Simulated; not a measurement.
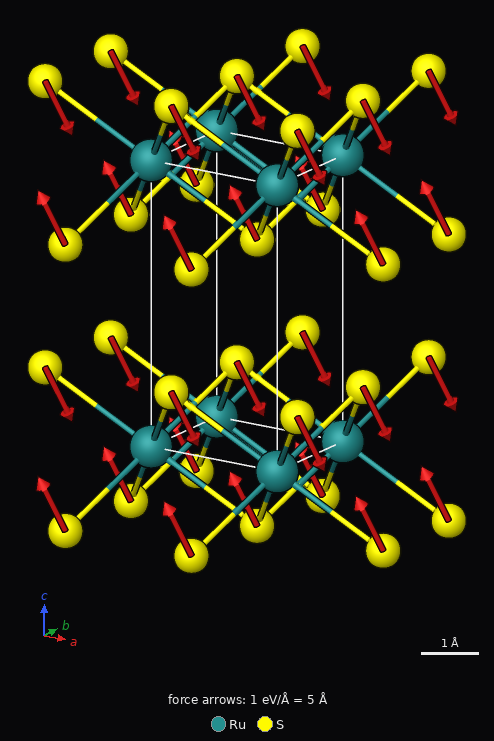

A changed version of solid RuS₂ (built on the CdI2 type), with the computed forces as red arrows. Besides, the cell is strained by +2.0 % along a and none across it (volume +2.0 %). The picture is a ball-and-stick view of the cell of the calculation, seen slightly off an axis.

These are results of an electronic-structure code, DFT PBE, scalar-relativistic, plane waves, PAW, not measurements. Settings: plane-wave cutoff 420 eV; k-point mesh 12 × 12 × 8; occupations gaussian; smearing width 0.05 eV; collinear spin.

Q: Describe the distortion and the response.

A: The atoms keep their fractional coordinates. No relaxation follows. Energy change: +4.3 meV per atom. Pressure: 0.0 GPa before, −2.6 GPa after. The principal stresses (compression positive) are −0.8 GPa roughly along [1 2 2], −3.1 GPa along [1 2 −1], −3.9 GPa along a. The largest forces, 0.25 eV/Å, act on 2 S atoms of the calculation's cell. The absolute magnetisation per cell goes from 0.84 to 0.88 μB (net moment 0.83 and 0.87 μB). Both are metals. Near-neighbour distances before and after: Ru–S 2.377 → 2.377 to 2.402 Å. The space group (tolerance 0.01 Å) goes from P-3m1 (No. 164) to C2/m (No. 12).

Limits of the set-up: without a dispersion correction the spacing of layers or molecules that only dispersion holds together is unreliable.

Wall times with 3 atoms in the input: PBE cell relaxation, 20 s; PBE single point, 22 s. They ran on 2 threads of Arm Neoverse V2. Launch command: `dft run input.yaml --threads 2 --pin off --max-ram 2662MiB --backend cpu --events-out ev --progress --plain --runs-dir out`. The times give a sense of scale, and aren't a controlled comparison. The hosts were shared, and the program was a development build.
